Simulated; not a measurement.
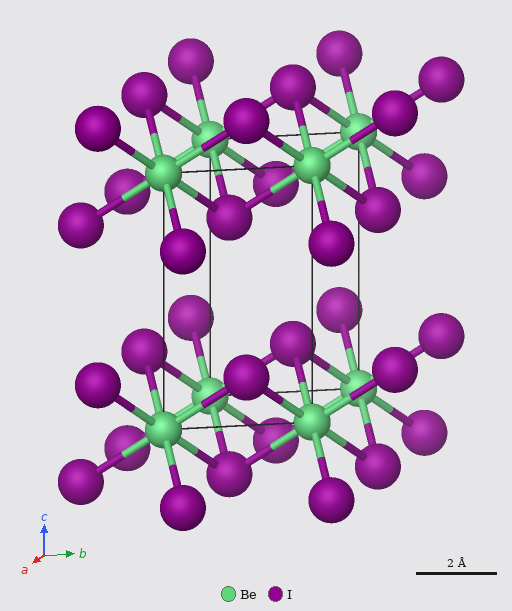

Ball-and-stick representation of a periodic structure, projected slightly off an axis. Thin lines show the unit cell, with boundary atoms drawn in all their periodic places. Outside the box, the atoms bonded to those within are drawn.

BeI2, a = 3.88 Å, b = 3.85 Å, c = 6.66 Å, α = 90.00°, β = 90.00°, γ = 120.32°.

Run with an electronic-structure code, DFT, r2SCAN, plane waves, PAW and these settings: an energy cutoff of 500 eV, a 12×12×4 grid in reciprocal space, no spin polarisation.

What is the electronic character?

A semiconductor at this level, with a gap of 2.78 eV, indirect; the smallest direct gap is 3.36 eV.

How far is the cell from zero pressure?

The computed pressure is 0.3 GPa (compressed: it would expand).

Origin of the cell: a structure type filled with these elements by a generator (whether the compound takes this form wasn't checked). The cell was then strained or its atoms displaced on purpose. An electronic-structure calculation with the program was run on it.

The r2SCAN single point behind this (3 atoms in its input) needed 23 s of wall time on 4 threads of Arm Neoverse N1. Command: `dft run input.yaml --threads 4 --pin off --max-ram 3686MiB --backend cpu --events-out ev --progress --plain --runs-dir out`. The host was shared with other jobs. The program was a development build.
